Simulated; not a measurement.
System: YbSn, space group P4/mmm (No. 123) (cell built by us, not taken from a database).

Starting cell:
```yaml
crystal:
  lattice:
    - [3.37957, 0.00000, 0.00000]
    - [0.00000, 3.37957, 0.00000]
    - [0.00000, 0.00000, 4.44000]
  atoms:
    - { symbol: Yb, position: [0.00000, 0.00000, 0.00000] }
    - { symbol: Sn, position: [0.50000, 0.50000, 0.50000] }
```

One of the inputs:
```
crystal:
  lattice:
    - [3.3822017213, 0.0, 0.0]
    - [0.0, 3.3822017213, 0.0]
    - [0.0, 0.0, 4.4331001131]
  atoms:
    - { symbol: Yb, position: [0.0, 0.0, 0.0] }
    - { symbol: Sn, position: [0.5, 0.5, 0.5] }
basis:
  ecutwfc: 420
  ecutrho_ratio: 4
kpoints:
  mp_grid: { grid: [8, 8, 6] }
hamiltonian:
  xc: pbesol
scf:
  occupations: { method: gaussian, width: 0.05 }
output:
  forces: true
  stress: true
  eigenvalues: true
relax:
  f_tol: 0.01
  max_steps: 40
  cell: { stress_tol: 0.1, fix: [volume] }
```

Launched with:
```bash
dft run input.yaml --threads 4 --pin off --max-ram 6144MiB --backend cpu --events-out ev --progress --plain --runs-dir out
```

How it was computed, with an electronic-structure code: plane-wave density functional theory, PAW datasets, Gaussian smearing 0.05 eV: equation of state, the given zero-pressure cell scaled in volume with shape and atoms relaxed (as far as symmetry leaves them free). Level: PBEsol, no spin polarisation. The state reached is without moments.

| setting | value |
| --- | --- |
| exact exchange fraction | 0 |
| fraction rule | fixed |
| exchange screening | 0 1/Å |
| wave cutoff | 420 eV |
| k mesh | 8×8×6 |

V(given) is 25.36 Å³/atom.

What does the calculation give for the energy above the given cell against V/V(given)? The V/V(given) takes the values 0.96, 0.98, 1.00, 1.02, 1.04.

The energy above the given cell is 7.39 meV/atom at V/V(given) 0.96 and 6.52 meV/atom at 1.04; the lowest computed point is at V/V(given) 1.00 (0.00 meV/atom). The bulk modulus is 54.8 GPa. The bulk modulus pressure slope is 4.18. The gap on the k mesh is 0 eV.

```json
{"V/V(given)": "0.96", "energy above the given cell (meV/atom)": "7.39"}
{"V/V(given)": "0.98", "energy above the given cell (meV/atom)": "1.78"}
{"V/V(given)": "1.00", "energy above the given cell (meV/atom)": "0.00"}
{"V/V(given)": "1.02", "energy above the given cell (meV/atom)": "1.71"}
{"V/V(given)": "1.04", "energy above the given cell (meV/atom)": "6.52"}
```

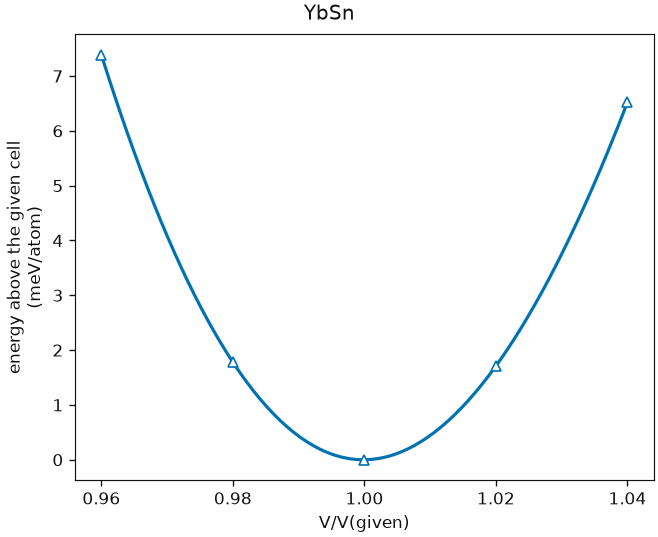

Note: no spin-orbit coupling, which matters for these elements.

Run times: 5 of the runs behind this (PBEsol fixed-volume relaxation; inputs of 2 atoms) took 2.9 to 4.1 s of wall time each (median 4 s), on 4 threads of Arm Neoverse V1. The hosts were shared with other jobs. The program was a development build.
